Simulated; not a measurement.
Cd₄TeSe₃

Input file:

```
crystal:
  lattice:
    - [-3.1518239, 3.1518239, 6.2949839]
    - [3.1518239, -3.1518239, 6.2949839]
    - [3.1518239, 3.1518239, -6.2949839]
  atoms:
    - { symbol: Cd, position: [0.610274, 0.610274, 0.479133] }
    - { symbol: Cd, position: [0.131141, 0.131141, 0.520867] }
    - { symbol: Cd, position: [0.868859, 0.389726, 0.0] }
    - { symbol: Cd, position: [0.389726, 0.868859, 0.0] }
    - { symbol: Te, position: [0.0, 0.0, 0.0] }
    - { symbol: Se, position: [0.5, 0.5, 0.0] }
    - { symbol: Se, position: [0.75, 0.25, 0.5] }
    - { symbol: Se, position: [0.25, 0.75, 0.5] }
basis:
  ecutwfc: 420
kpoints:
  mp_grid: { grid: [8, 8, 8] }
hamiltonian:
  xc: pbe
scf:
  occupations: { method: gaussian, width: 0.02 }
output:
  forces: true
  stress: true
  eigenvalues: true
  write_density: true
  write_potential: true
  elf: true
  volumetric_format: npy
relax:
  adjacent_minimum: "off"
  f_tol: 0.01
  max_steps: 80
  cell: { stress_tol: 0.05 }
```

Run with:

```sh
dft run input.yaml --threads 4 --pin off --max-ram 8192MiB --backend cpu --events-out ev --progress --plain --runs-dir out
```

Below, planes, directions and counts refer to the conventional cell (a = 6.30 Å, b = 6.30 Å, c = 12.59 Å, α = 90.00°, β = 90.00°, γ = 90.00°).

Space group I-42m; a structure generated by program, which may or may not match a known phase.

All numbers below come from DFT PBE, scalar-relativistic, plane waves, PAW.

Core electrons are frozen (PAW), and the valence fields are smoothed inside the atomic spheres.

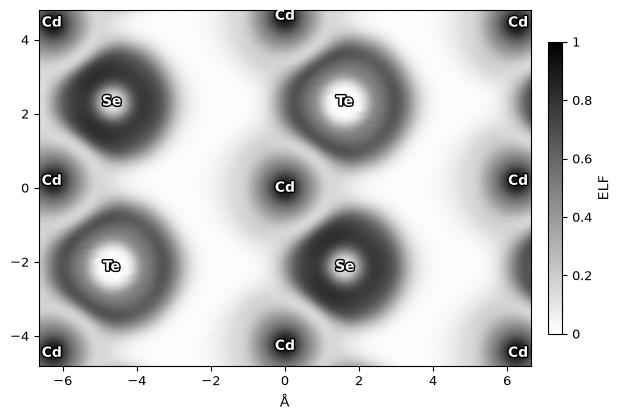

Figure 1. Electron localisation function on the (11̄0) plane of the conventional cell.

Q: What does the map show?

A: The section cuts through Cd, Te and Se sites. Cd–Se (2.69 Å): the ELF is about 0.40 at the midpoint and 0.15 at its lowest between the atoms. Cd–Te (2.84 Å): the ELF is about 0.50 at the midpoint. The features right at Cd lie inside the PAW spheres, where the map follows smoothed inner orbitals and isn't to be read closely.

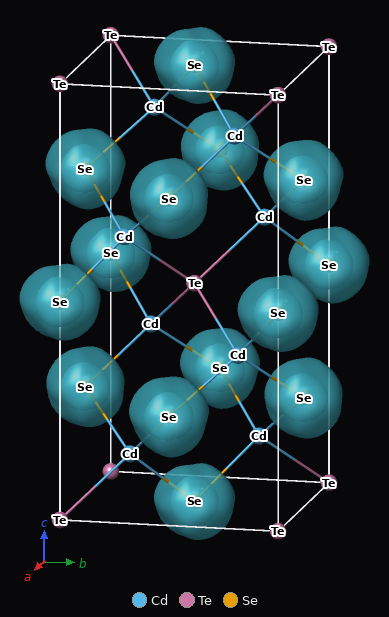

Figure 2. Isosurface of the ELF at 0.75 (cyan), seen slightly off an axis. Only the valence region is drawn (cores and ρ < 0.01 e/Å³ removed). Sticks mark near contacts.

Q: Where are the electrons localised?

A: The ELF exceeds this value in six regions wrapped around Se (the valence shell of each), counted in one cell of 16 atoms. Regions shared between cells count once.

Q: Does the calculation give a band gap?

A: It is gapped, with a Kohn–Sham gap of 0.47 eV at the computed k-points (the band edges may lie off the mesh, which would make the gap smaller).

Time and hardware: the PBE cell relaxation behind this (8 atoms in its input) took 76 s (wall time) on 4 threads of Arm Neoverse V2, with a peak memory of 1.4 GiB. The host was shared, and the program was a development build.
